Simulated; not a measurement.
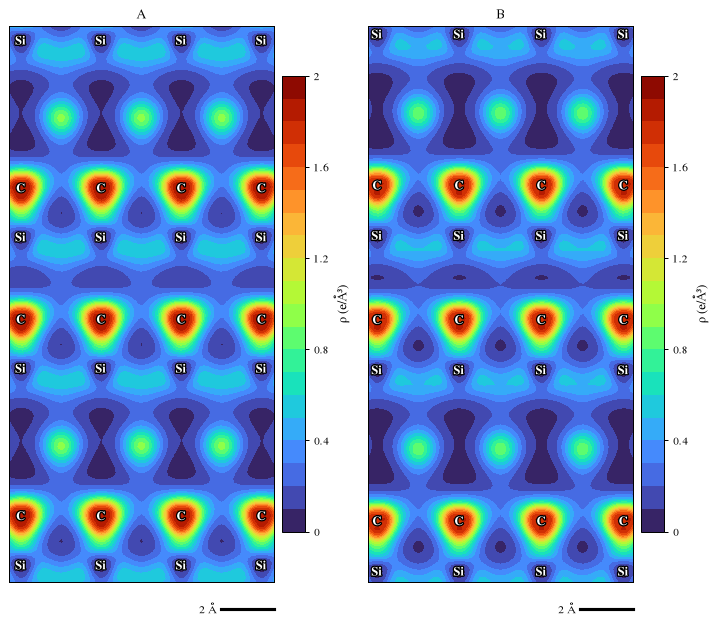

SiC. The valence charge density (pseudo) of two cells that differ in size, on the (100) plane of each (indices in the axes of the calculation cell), at one length scale and on one colour scale; one has 9.9 and the other 10.6 Å³ an atom.

These are results of an electronic-structure code, DFT, PBE, plane-wave PAW, default files, scalar-relativistic, frozen cores, not measurements.

The density is the valence pseudo-density of a PAW calculation; it isn't the true density close to the nuclei.

The larger cell:

```
Si C
1.0
     3.10949    0.00000    0.00000
    -1.55474    2.69289    0.00000
     0.00000    0.00000   20.34548
Si C
8 8
Cartesian
  0.0000 1.7953 5.0886
  1.5548 0.8976 15.2613
  0.0000 1.7953 12.7159
  1.5548 0.8976 2.5432
  0.0000 0.0000 0.0020
  0.0000 0.0000 10.1748
  0.0000 1.7953 17.8060
  1.5548 0.8976 7.6332
  0.0000 1.7953 19.7129
  1.5548 0.8976 9.5402
  0.0000 0.0000 1.9098
  0.0000 0.0000 12.0826
  0.0000 1.7953 7.0013
  1.5548 0.8976 17.1740
  0.0000 1.7953 14.6227
  1.5548 0.8976 4.4500
```

The smaller cell: a = 3.037 Å, b = 3.037 Å, c = 19.874 Å, α = 90.00°, β = 90.00°, γ = 120.00°.

**Which panel shows the smaller cell, and what does the compression change?**

Panel A is the smaller cell, by 7 % in volume. From the larger cell to the smaller, Si–C goes from 1.91 to 1.87 Å, and the density at its midpoint from 0.85 to 0.91 e/Å³; the pressure goes from −2.9 to 13 GPa.

Of two timed runs behind this (inputs of 16 atoms), the shorter took 13 s of wall time and the longer 14 s, on one thread of AMD EPYC 9R14 (Zen 4). Launch command: `dft run input.yaml --threads 1 --pin off --max-ram 3072MiB --backend cpu --events-out ev --progress --plain --runs-dir out`. The hosts were shared, so the times are rough. The program was a development build.
